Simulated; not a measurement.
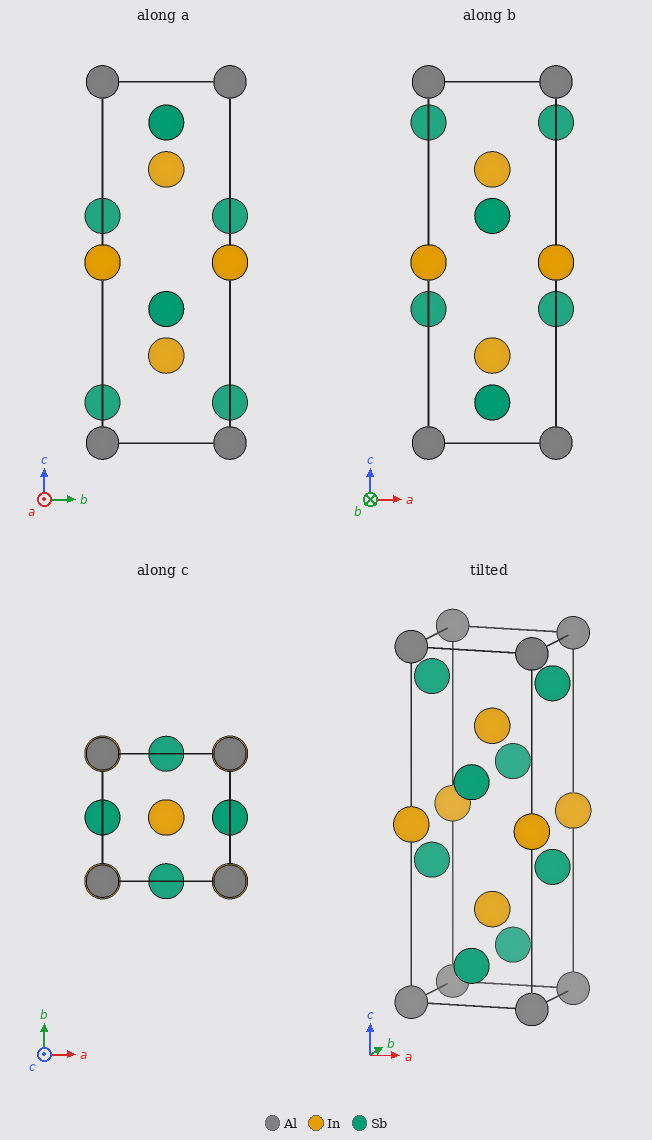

Spheres-only drawing of the structure, looking along the a axis, along the b axis, along the c axis and slightly off an axis. Atoms at the boundary of the conventional unit cell (the box) are drawn once for each face, edge or corner they touch.

Lattice parameters: a = 4.614 Å, b = 4.614 Å, c = 13.074 Å, α = 90.00°, β = 90.00°, γ = 90.00°.

Question: Put the structure into a table of Wyckoff sites, with free fractional coordinates to two decimals.

Answer: Space group P-4m2 (No. 115).
```csv
atom,site,x,y,z
Al,1a,0.00,0.00,0.00
In,2f,0.50,0.50,0.76
In,1d,0.00,0.00,0.50
Sb,2g,0.00,0.50,0.89
Sb,2g,0.00,0.50,0.37
```

Its origin is a structure type filled with these elements by a generator (whether the compound takes this form wasn't checked). Earlier steps of the study, as a rule a relaxation of our own, may have changed the cell and positions, so they can lie some per cent off the listed ones. The program was used for an electronic-structure calculation on it.

Cost: a run of the PBE single point behind this (8 atoms in its input) took 3.4 min (wall time) on 4 threads of Arm Neoverse N1, with a peak memory of 1.8 GiB. The host was shared, and the program was a development build.
